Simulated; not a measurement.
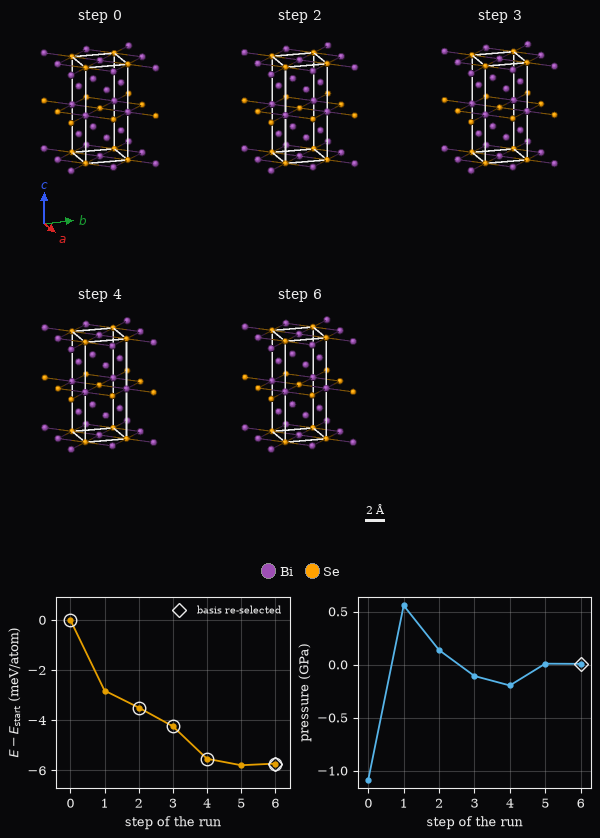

Frames of a relaxation of solid Bi3Se (built on the TiAl3 (D0_22)_139 type), marked on the history of the run. The picture is a ball-and-stick view of the conventional cell (2 times the calculation's cell), seen slightly off an axis. Lengths and directions refer to the drawn axes.

Case: TiAl3 (D0_22) type (I4/mmm, No. 139).

These are results of DFT PBE, scalar-relativistic, plane waves, PAW, not measurements.

Input
```yaml
crystal:
  lattice:
    - [-2.369802647, 2.369802647, 5.2935851336]
    - [2.369802647, -2.369802647, 5.2935851336]
    - [2.369802647, 2.369802647, -5.2935851336]
  atoms:
    - { symbol: Bi, position: [0.5, 0.5, 0.0] }
    - { symbol: Bi, position: [0.25, 0.75, 0.5] }
    - { symbol: Bi, position: [0.75, 0.25, 0.5] }
    - { symbol: Se, position: [0.0, 0.0, 0.0] }
basis:
  ecutwfc: 420
kpoints:
  mp_grid: { grid: [14, 14, 14] }
hamiltonian:
  xc: pbe
scf:
  occupations: { method: gaussian, width: 0.1 }
output:
  forces: true
  stress: true
  eigenvalues: true
  write_density: true
  write_potential: true
  elf: true
  volumetric_format: npy
relax:
  adjacent_minimum: "off"
  f_tol: 0.01
  max_steps: 80
  cell: { stress_tol: 0.05 }
```

Launched with:
```bash
dft run input.yaml --threads 1 --pin off --max-ram 2560MiB --backend cpu --events-out ev --progress --plain --runs-dir out
```

### Describe the path.

No atom moves by more than 0.005 Å relative to the cell. The drawn cell changes as follows: a = b 4.740 → 4.593 Å (−3.1 %), c 10.587 → 11.168 Å (+5.5 %); the volume changes by −0.9 %. Near-neighbour distances that change, for instance: Bi1–Se4 3.351 → 3.248 Å. The space group stays I4/mmm (No. 139). Over 5 accepted moves (6 points after the start) the energy falls by 5.7 meV per atom. All forces vanish by symmetry, so only the cell relaxes. The pressure goes from −1.09 to 0.01 GPa. At 1 point the geometry stayed and the basis and grid were re-selected for the new cell (energy shift of 0.1 meV per atom at most each time). The run took 3.8 min on 1 thread of Intel(R) Xeon(R) 6975P-C (Granite Rapids), with other jobs on the host, peak memory 1 GiB. Energy changes below include the shifts from bases selected anew. From step 0 to 2: volume −2.1 %, energy −3.5 meV per atom. From step 2 to 3: volume +0.6 %, energy −0.7 meV per atom. From step 3 to 4: volume +0.7 %, energy −1.3 meV per atom. From step 4 to 6: volume −0.1 %, energy −0.2 meV per atom.

| step | E − E(0), meV/atom | pressure, GPa | volume, Å³/atom | note |
| --- | --- | --- | --- | --- |
| 0 | 0.00 | -1.09 | 29.729 |  |
| 1 | -2.81 | 0.56 | 28.863 |  |
| 2 | -3.49 | 0.14 | 29.094 |  |
| 3 | -4.24 | -0.11 | 29.275 |  |
| 4 | -5.53 | -0.20 | 29.493 |  |
| 5 | -5.79 | 0.01 | 29.454 |  |
| 6 | -5.73 | 0.01 | 29.454 | same geometry, new basis |
